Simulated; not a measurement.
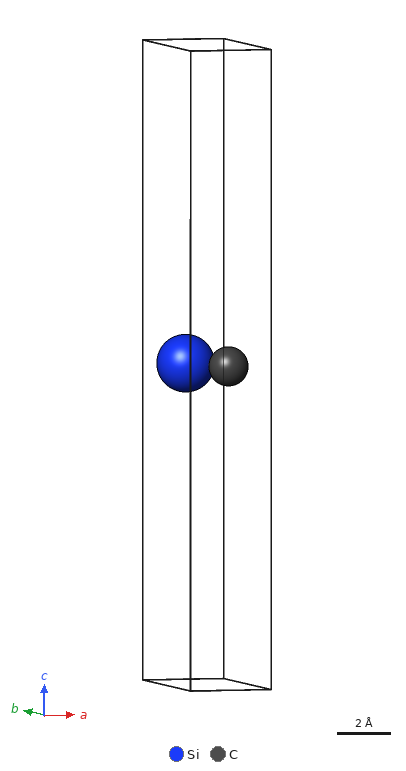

This space-filling model is shown from the side at a slight tilt. The frame is the simulation cell; atoms at its boundary are shown with their periodic copies.

SiC, a = 3.08 Å, b = 3.08 Å, c = 24.60 Å, α = 90.00°, β = 90.00°, γ = 120.00°.

Calculation details: unnamed code, DFT, r2SCAN, plane waves, PAW; a basis cut at 500 eV, k-point mesh 12×12×1, no spin polarisation.

> How large a gap does the method give, if there is one?

A semiconductor at this level, with a gap of 2.87 eV, indirect; the smallest direct gap is 2.92 eV.

The model was built from a structure type filled with these elements by a generator (whether the compound takes this form wasn't checked). Earlier steps of the study may have refined or changed the cell and positions. It was the input of a calculation with the program.

Run time: the r2SCAN single point behind this (2 atoms in its input) took 4.7 s (wall time) on 2 threads of AMD EPYC 7R13 (Zen 3), with a peak memory of 0.89 GiB. The host was shared, and the program was a development build.
